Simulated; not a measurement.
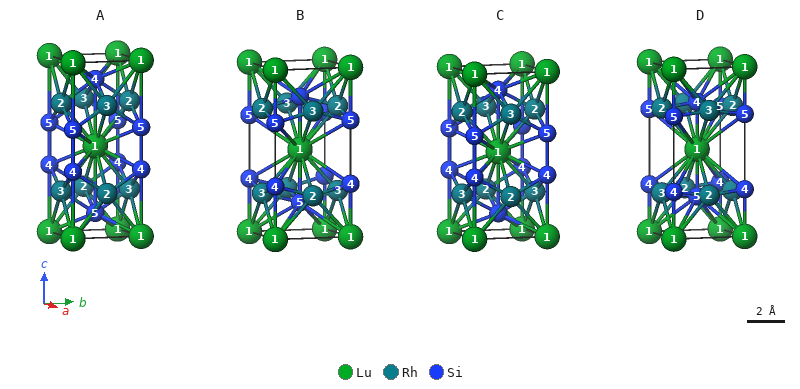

4 geometries from one relaxation of solid LuSi2Rh2 (a generated structure, set up in I4/mmm), in shuffled order. Style: ball-and-stick. Shown: the conventional cell (2 times the calculation's cell), slightly off an axis. Lengths and directions refer to the drawn axes.

The start is a swapped structure.

The calculation used DFT, PAW plane waves, PBE. Settings: plane-wave cutoff 420 eV; k-point mesh 7 × 7 × 7; occupations fermi dirac; smearing width 0.1 eV; no spin polarisation; cell and atoms relaxed; force threshold 0.03 eV/Å; at most 80 steps.

Q: Put them in the order of the run, from the start to the converged end.

A: D, B, C, A. They are steps 0, 2, 5, 10, at +1650 meV per atom, +607 meV per atom, +72.6 meV per atom relative to the last. The largest moves relative to the cell, 1.00 Å, are those of Si4 and Si5. Si5 goes along −c. Rh and Lu stay in place. The drawn cell changes as follows: a = b 4.151 → 3.996 Å (−3.7 %), c 9.457 → 9.804 Å (+3.7 %); the volume changes by −4.0 %. Some distances before and after: Si4–Si5 4.199 → 2.345 Å, Lu1–Si4 2.629 → 3.729 Å, Si4–Si5 (another image) 2.983 → 3.811 Å, Lu1–Si4 (another image) 3.609 → 3.059 Å. The space group stays I4/mmm (No. 139). Over 9 accepted moves (10 points after the start) the energy falls by 1650 meV per atom. With the target pressure of 5 GPa, the enthalpy E + pV changes by −1670 meV per atom. Largest force component: 4.9 eV/Å at the start, 0.0029 eV/Å at the end. Pressure: 56.74 GPa at the start and 4.99 GPa at the end. The SCF was repeated once at an unchanged geometry on a basis and grid sized afresh for the cell, which shifted the energy by 0.2 meV per atom at most. Cost: 110 s on 2 threads of Arm Neoverse V1, on a shared host, peak memory 0.47 GiB.
